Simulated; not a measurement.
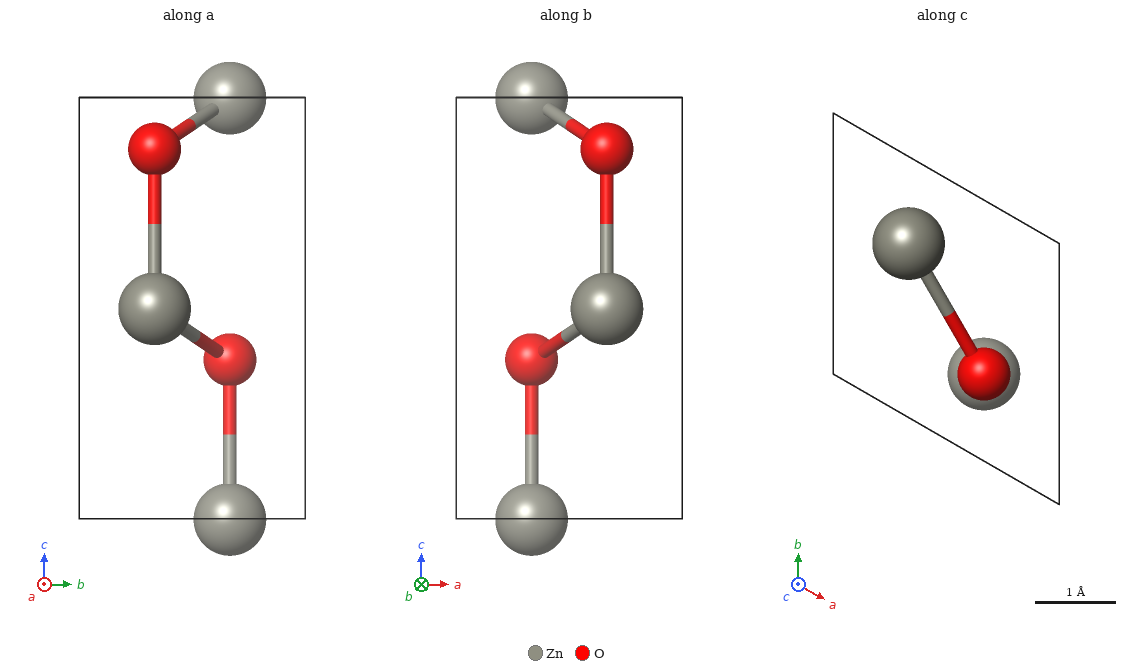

Structure drawing (ball-and-stick), viewed along the a axis, along the b axis and along the c axis. The frame is the conventional unit cell; atoms at its boundary are shown with their periodic copies.

Lattice parameters: a = 3.2793 Å, b = 3.2793 Å, c = 5.2939 Å, α = 90.000°, β = 90.000°, γ = 120.000°.

Question: Set out the cell and atoms as a CIF with its space group and independent sites, with free fractional coordinates to two decimals.

Answer:
```cif
data_structure
_symmetry_space_group_name_H-M 'P 63 m c'
_symmetry_Int_Tables_number 186
_cell_length_a 3.2793
_cell_length_b 3.2793
_cell_length_c 5.2939
_cell_angle_alpha 90.000
_cell_angle_beta 90.000
_cell_angle_gamma 120.000
_cell_volume 49.30
loop_
_atom_site_label
_atom_site_type_symbol
_atom_site_symmetry_multiplicity
_atom_site_Wyckoff_symbol
_atom_site_fract_x
_atom_site_fract_y
_atom_site_fract_z
_atom_site_occupancy
Zn1 Zn 2 b 0.3333 0.6667 0.00 1
O1 O 2 b 0.3333 0.6667 0.38 1
```

Source of the structure: a structure type filled with these elements by a generator (whether the compound takes this form wasn't checked). It is drawn as it came out of a relaxation with the program, DFT, PBE, PAW with the program's default frozen-core files, scalar-relativistic.

Time and hardware: the run behind this (4 atoms in its input) needed 37 s of wall time on one thread of Intel Xeon 6975P-C (Granite Rapids), with a peak memory of 0.45 GiB. The command was `dft run input.yaml --threads 1 --pin off --max-ram 3072MiB --backend cpu --events-out ev --progress --plain --runs-dir out`. The host was shared with other jobs. The program was a development build.
